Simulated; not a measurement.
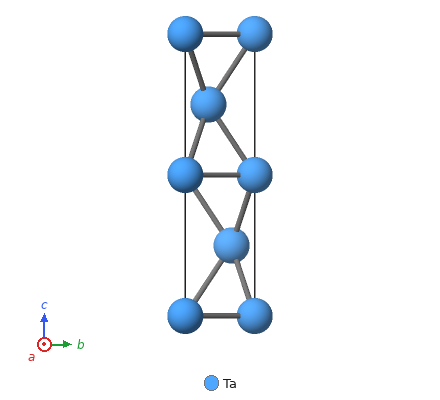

Ta (P6_3/mmc, No. 194): the geometry relaxed with DFT, BLYP, plane waves (420 eV) with PAW, scalar-relativistic; the starting structure was generated, so it need not be a known form of this composition.

Space group P6_3/mmc (No. 194). a = 2.941 Å, b = 2.941 Å, c = 10.349 Å, α = 90.00°, β = 90.00°, γ = 120.00°
```csv
atom,site,symmetry,x,y,z
Ta,2a,-3m.,0.0000,0.0000,0.0000
Ta,2c,-6m2,0.3333,0.6667,0.2500
```

What will a HAADF-like image along [100] show? The image is simulated as a sum over atoms of Z^1.6, blurred by a 1.30 Å probe (no channelling). The display is stretched by a gamma of 0.65; percentages refer to the linear signal. The speckle of an amorphous layer was added.

Answer. The columns repeat on a rectangular net of 2.55 × 10.35 Å (plane group p2mg). All columns are alike (Ta). The shortest distance between visible columns is 2.55 Å in projection. Along the beam the structure repeats every 2.94 Å (by the cell; the image doesn't show it).

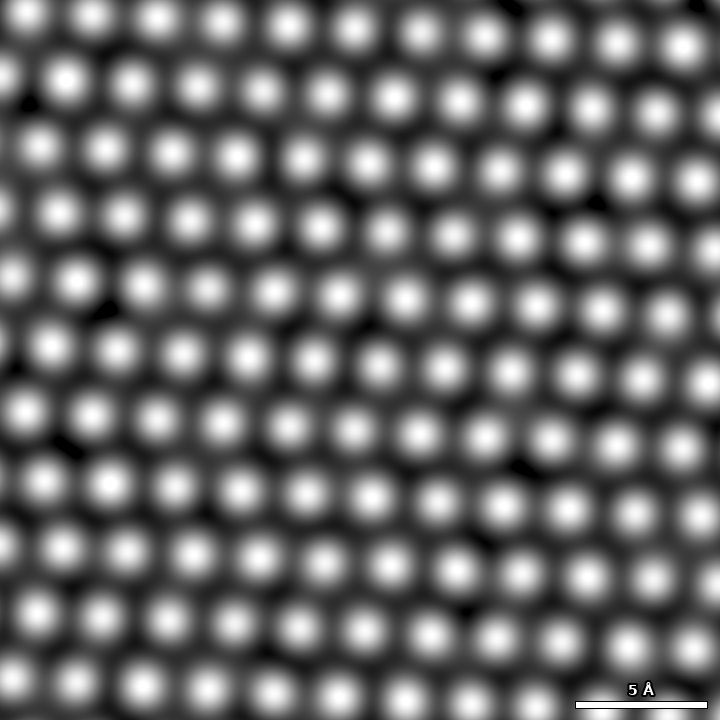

The simulated image.

Cost: the BLYP relaxation behind this (4 atoms in its input) took 26 s of wall time on 2 threads of Arm Neoverse V2. The command was `dft run input.yaml --threads 2 --pin off --max-ram 5120MiB --backend cpu --events-out ev --progress --plain --runs-dir out`. The host was shared, and the program was a development build.
